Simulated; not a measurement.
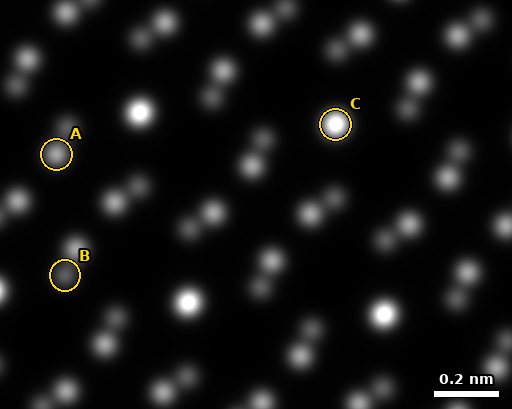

HAADF-like image of Hf$_{3}$Te$_{2}$ (R-3c, No. 167) along [211]. The image is simulated as a sum over atoms of Z^1.8, blurred by a 0.65 Å probe (no channelling). The probe carries 15 % of its weight in a tail 2.5 times as wide. Atomic positions: coordinates from a relaxation with DFT PBE, scalar-relativistic, plane waves, PAW; the starting structure was generated, so it need not be a known form of this composition.

```cif
data_structure
_symmetry_space_group_name_H-M 'R-3c:H'
_symmetry_Int_Tables_number 167
_cell_length_a 7.2933
_cell_length_b 7.2933
_cell_length_c 16.3264
_cell_angle_alpha 90.000
_cell_angle_beta 90.000
_cell_angle_gamma 120.000
_cell_volume 752.08
loop_
_atom_site_label
_atom_site_type_symbol
_atom_site_symmetry_multiplicity
_atom_site_Wyckoff_symbol
_atom_site_fract_x
_atom_site_fract_y
_atom_site_fract_z
_atom_site_occupancy
Hf1 Hf 18 e 0.57183 0.66667 0.41667 1
Te1 Te 12 c 0.33333 0.66667 0.56209 1
```

### Name the elements in each circled column.

A: Hf (1 Hf per 6.88 Å along the beam; about 55 % of the brightest peak). B: Te (1 Te per 6.88 Å along the beam; about 30 % of the brightest peak). C: Hf (2 Hf per 6.88 Å along the beam; the brightest kind). Brightness is counted from the darkest point of the image.

Run time: the PBE cell relaxation behind this (10 atoms in its input) needed 3.8 min of wall time on one thread (processor not recorded). Launch command: `dft run input.yaml --threads 1 --pin off --max-ram 2560MiB --backend cpu --events-out ev --progress --plain --runs-dir out`. The program was a development build.
